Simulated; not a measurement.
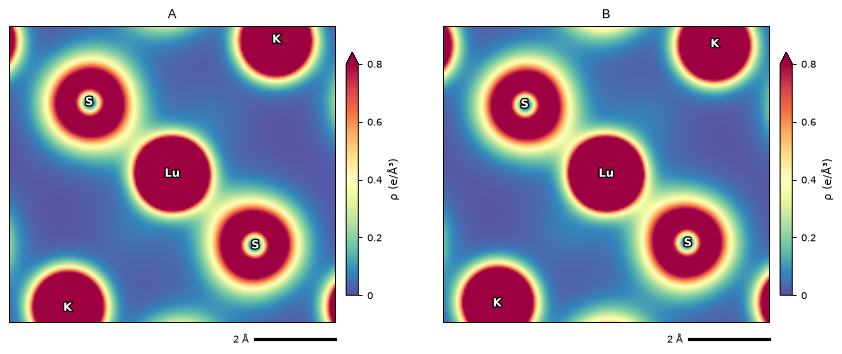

KLuS2. The valence pseudo-density of two cells that differ in size and shape, on the (101̄) plane of each (indices in the axes of the calculation cell), at one length scale and on one colour scale: A has 25.1 Å³ an atom and B 23.5.

All numbers below come from DFT PBE, scalar-relativistic, plane waves, PAW.

**What changes from the larger cell to the smaller?**

From the larger cell to the smaller, Lu–S goes from 2.73 to 2.66 Å, and the density at its midpoint from 0.31 to 0.34 e/Å³; the pressure goes from −0.1 to 4.2 GPa; the Kohn–Sham gap goes from 2.5 eV to 2.3 eV.

Of two timed runs behind this (PBE single point), the shorter took 3.2 s of wall time and the longer 4 s, on 4 threads of Intel Xeon Platinum 8488C (Sapphire Rapids). Shared hosts; development build.
